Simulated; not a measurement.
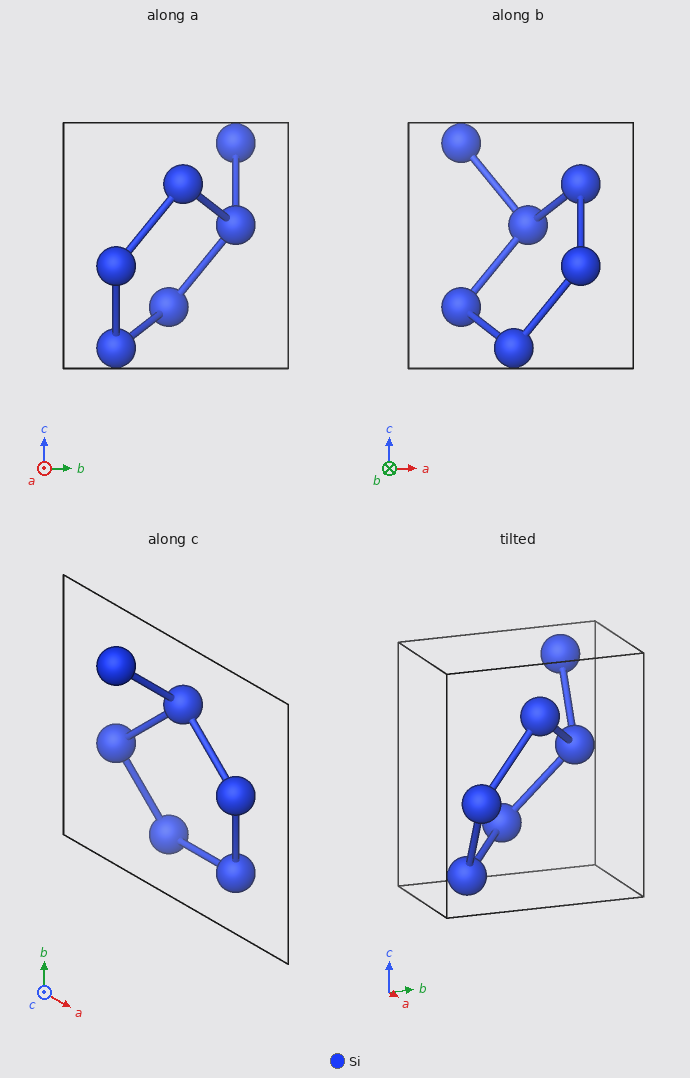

The figure gives a ball-and-stick picture of the atoms, viewed along the a axis, along the b axis, along the c axis and slightly off an axis. One conventional unit cell is framed, with atoms on its boundary repeated.

Lattice parameters: a = 5.6323 Å, b = 5.6323 Å, c = 5.3304 Å, α = 90.000°, β = 90.000°, γ = 120.000°.

> Give the structure in the form of a CIF in P1 with every atom of the cell, with free fractional coordinates to two decimals.

```cif
data_structure
_symmetry_space_group_name_H-M 'P 1'
_symmetry_Int_Tables_number 1
_cell_length_a 5.6323
_cell_length_b 5.6323
_cell_length_c 5.3304
_cell_angle_alpha 90.000
_cell_angle_beta 90.000
_cell_angle_gamma 120.000
_cell_volume 146.44
loop_
_atom_site_label
_atom_site_type_symbol
_atom_site_fract_x
_atom_site_fract_y
_atom_site_fract_z
_atom_site_occupancy
Si1 Si 0.23 0.47 0.25 1
Si2 Si 0.53 0.77 0.5833 1
Si3 Si 0.23 0.77 0.9167 1
Si4 Si 0.77 0.53 0.75 1
Si5 Si 0.47 0.23 0.0833 1
Si6 Si 0.77 0.23 0.4167 1
```

Its origin is a structure type filled with this element by a generator (whether the element takes this form wasn't checked). It was relaxed at fixed volume with DFT PBE, scalar-relativistic, plane waves, PAW.

At this level of theory the cell isn't at rest (stretched, at -6 GPa), so its distances can differ from those at equilibrium, the more so the softer the solid.

The PBE fixed-volume relaxation behind this (6 atoms in its input) took 24 s of wall time on one thread of Arm Neoverse V2, with a peak memory of 0.34 GiB. Command: `dft run input.yaml --threads 1 --pin off --max-ram 2560MiB --backend cpu --events-out ev --progress --plain --runs-dir out`. The host was shared with other jobs. The program was a development build.
